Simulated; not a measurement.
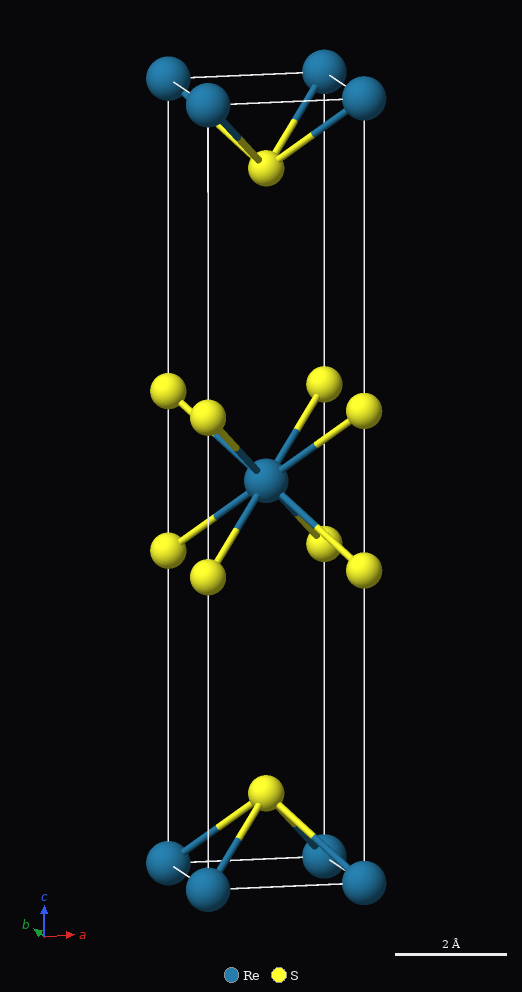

The image is a ball-and-stick drawing of a crystal, viewed slightly off an axis. The wireframe shows the conventional unit cell. Cell: a = 2.91 Å, b = 2.91 Å, c = 14.38 Å, α = 90.00°, β = 90.00°, γ = 90.00°.

It goes back to a structure type filled with these elements by a generator (whether the compound takes this form wasn't checked). Earlier steps of the study may have refined or changed the cell and positions. An electronic-structure calculation with the program was run on it.

**Summary of the structure:**

The formula is ReS2. Space group I4/mmm (No. 139), lattice body-centred tetragonal. The cell comprises 2 formula units: 2 Re, 4 S. Re sits among eight S in a cubic arrangement at about 2.5 Å. S is coordinated by four Re at about 2.5 Å. Some metal-metal contacts may not be counted. The contacts within bonding distance build ReS2 layers parallel to (001).

Electronic-structure method: DFT PBE, scalar-relativistic, plane waves, PAW. Parameters: wavefunction cutoff 420 eV, k-points about 0.14 Å⁻¹ apart, Gaussian smearing of 0.1 eV, no spin polarisation.

**What is the band gap, if any?**

No gap: in this calculation bands cross the Fermi level.

**Predict the Bader charges.**

Re +1.01 e; S -0.51 e.

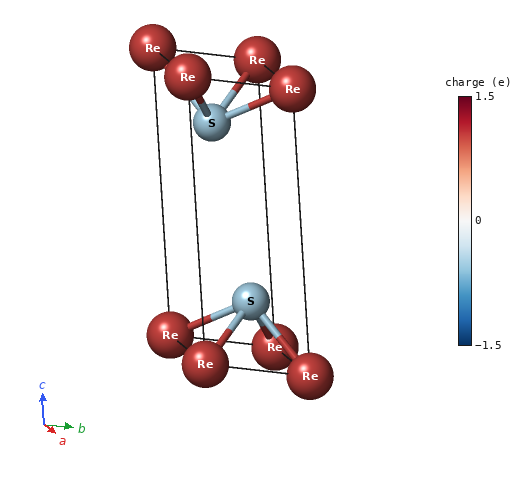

The atoms coloured by those charges. The run's cell of 3 atoms is drawn in a reduced setting, so axes and origin can differ from the first picture.

**Does this geometry sit at a stationary point of the energy?**

Yes. All forces vanish to within 0.01 eV/Å. The pressure is 0.0 GPa, close to zero.

The PBE single point behind this (3 atoms in its input) took 5.3 min of wall time on one thread of Arm Neoverse N1, with a peak memory of 1.4 GiB. Command: `dft run input.yaml --threads 1 --pin off --max-ram 2560MiB --backend cpu --events-out ev --progress --plain --runs-dir out`. The host was shared, so the time is rough. The program was a development build.
